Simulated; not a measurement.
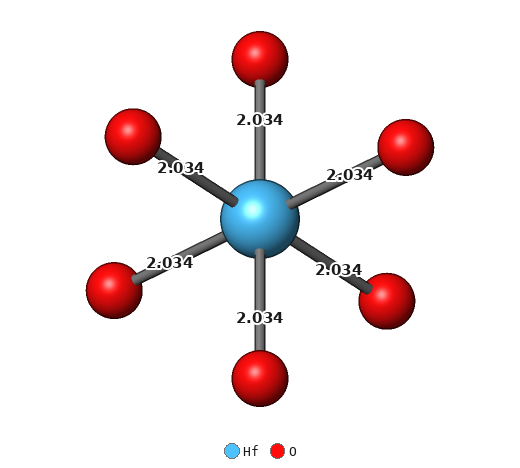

The surroundings of site Hf1 (at 0.500, 0.500, 0.500) in SrHfO3 (Pm-3m), with bond lengths in Å.

The cell is taken from the geometry relaxed with DFT, LDA, plane waves, PAW; the starting structure was generated, so it need not be a known form of this composition.

```yaml
crystal:
  lattice:
    - [4.06824, 0.00000, 0.00000]
    - [0.00000, 4.06824, 0.00000]
    - [0.00000, 0.00000, 4.06824]
  atoms:
    - { symbol: Sr, position: [0.00000, 0.00000, 0.00000] }
    - { symbol: Hf, position: [0.50000, 0.50000, 0.50000] }
    - { symbol: O, position: [0.50000, 0.50000, 0.00000] }
    - { symbol: O, position: [0.50000, 0.00000, 0.50000] }
    - { symbol: O, position: [0.00000, 0.50000, 0.50000] }
```

Bond valence s = exp((R0 − d)/b), R0 fitted to published crystal structures with b = 0.37 Å; R0 in Å: Hf4+–O 1.921.

### Calculate the bond-valence sum of Hf1 from the bonds drawn.

6 × 0.737 = 4.42 v.u., against a formal valence of 4: overbonded (bonds short for this ion) by 0.42.

Further R0 (Å): Sr2+–O 2.105.

### And over the whole structure?

```csv
site,"x, y, z",formal valence,bond-valence sum,difference
Sr1,"0.000, 0.000, 0.000",+2,1.50,-0.50
Hf1,"0.500, 0.500, 0.500",+4,4.44,0.44
O1,"0.500, 0.500, 0.000",−2,1.98,-0.02
```

These sums include all anions within 5 Å. The global instability index (root mean square of the differences over all atoms) is 0.30 v.u.: above 0.2, which by the usual rule of thumb marks a strained structure, or a parameter that doesn't suit the bond. Cells relaxed with LDA tend to have short bonds, which raises the sums.

The LDA relaxation behind this (5 atoms in its input) took 5.7 s (wall time) on 2 threads of AMD EPYC 7R13 (Zen 3), with a peak memory of 0.6 GiB. The command was `dft run input.yaml --threads 2 --pin off --max-ram 20275MiB --backend cpu --events-out ev --progress --plain --runs-dir out`. The host was shared with other jobs. The program was a development build.
